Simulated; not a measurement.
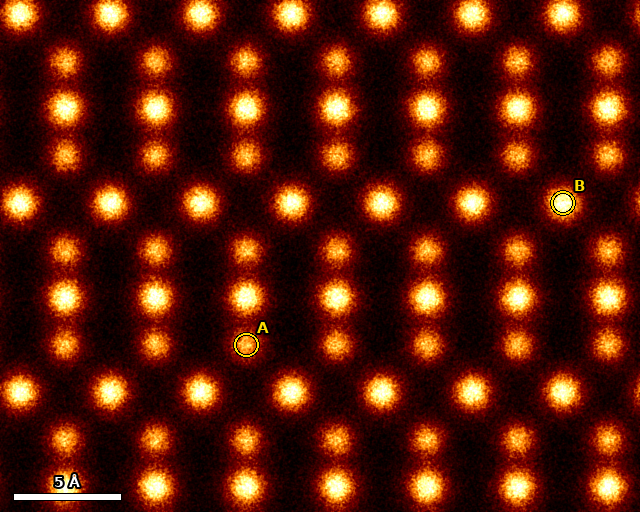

iDPC-like image of ThSb (P4_2/mmc, No. 131) along [100]. Simulated as the projected potential of neutral atoms (B = 0.3 Å²) blurred by a 0.97 Å probe, the thin-sample limit of integrated differential phase contrast. Shot noise was added. Structure: coordinates from a relaxation at fixed volume with the program, DFT PBE, scalar-relativistic, plane waves, PAW; the starting structure was generated, so it need not be a known form of this composition.

```
Th Sb
1.0
     4.25416    0.00000    0.00000
     0.00000    4.25416    0.00000
     0.00000    0.00000    8.88973
Th Sb
2 2
Direct
  0.00000 0.50000 0.00000
  0.50000 0.00000 0.50000
  0.00000 0.00000 0.25000
  0.00000 0.00000 0.75000
```

What lies under each ring?

Answer. A: Sb (1 Sb per 4.25 Å along the beam; about 65 % of the brightest peak). B: Th (1 Th per 4.25 Å along the beam; the brightest kind). Brightness is counted from the darkest point of the image.

Run time: the PBE fixed-volume relaxation behind this (4 atoms in its input) took 41 s (wall time) on 2 threads (processor not recorded). The program was a development build.
